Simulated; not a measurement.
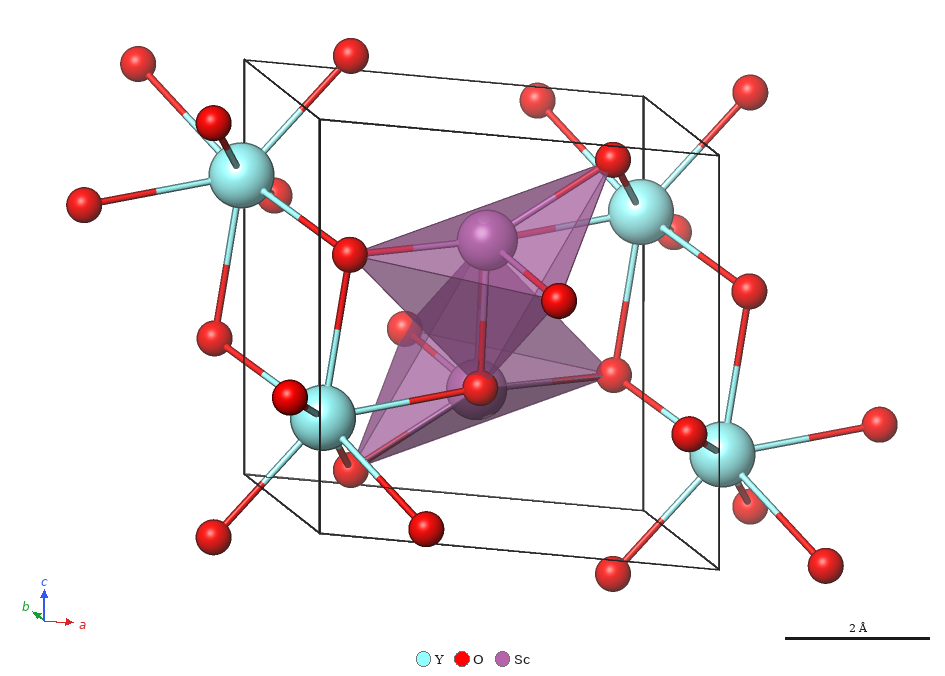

The crystal in a polyhedral representation, seen slightly off an axis. One conventional unit cell is outlined, and atoms on its boundary appear in each equivalent place. A few atoms beyond the faces are included.

YScO₃, space group P2_1/m (No. 11), a = 5.881 Å, b = 3.815 Å, c = 5.945 Å, α = 90.00°, β = 98.79°, γ = 90.00°. The structure was taken from a structure type filled with these elements by a generator (whether the compound takes this form wasn't checked). Earlier steps of the study, as a rule a relaxation of our own, may have changed the cell and positions, so they can lie some per cent off the listed ones. The program was used for an electronic-structure calculation on it.

This one geometry was computed with an electronic-structure code (DFT, plane waves, PAW) at five levels of theory: PBE, r2SCAN, PBE0, HSE06 and PBE with spin-orbit coupling. It was relaxed beforehand with r2SCAN.

**Which level gives the highest pressure at this volume, and what does that say about its equilibrium volume?**

Highest: PBE (2.6 GPa) and PBE with spin-orbit coupling (2.6 GPa), which points to the largest equilibrium volume. Lowest, with the smallest volume: PBE0 (-0.9 GPa) and HSE06 (-0.9 GPa). Levels within 0.5 GPa of each other can't be told apart.

**How does the band gap change with the level of theory?**

PBE with spin-orbit coupling: a gap of 4.21 eV, indirect; PBE: a gap of 4.21 eV, indirect; r2SCAN: a gap of 4.72 eV, indirect; HSE06: a gap of 5.69 eV, indirect; PBE0: a gap of 6.42 eV, indirect.

**Collect the results in a table.**

| level | cutoff (eV) | k-mesh of the run's cell | gap (eV) | pressure (GPa) |
| --- | --- | --- | --- | --- |
| PBE | 420 | 4×6×4 | 4.21 | 2.6 |
| r2SCAN | 500 | 4×6×4 | 4.72 | 0.0 |
| PBE0 | 420 | 4×4×4 | 6.42 | -0.9 |
| HSE06 | 420 | 4×4×4 | 5.69 | -0.9 |
| PBE with spin-orbit coupling | 420 | 4×6×4 | 4.21 | 2.6 |

Gaps are taken on the k-mesh, the band path or extra points of each run.

Run times: 5 timed runs behind this (inputs of 10 atoms) took 7.8 s to 2.9 min of wall time each (median 44 s), on 4 threads of Arm Neoverse V2. Among them: PBE band structure, 7.8 s; r2SCAN single point, 13 s; PBE0 single point, 2.9 min; HSE06 single point, 2.9 min. Launch command: `dft run input.yaml --threads 4 --pin off --max-ram 6451MiB --backend cpu --events-out ev --progress --plain --runs-dir out`. This isn't a like-for-like benchmark. The hosts were shared, and the program was a development build.
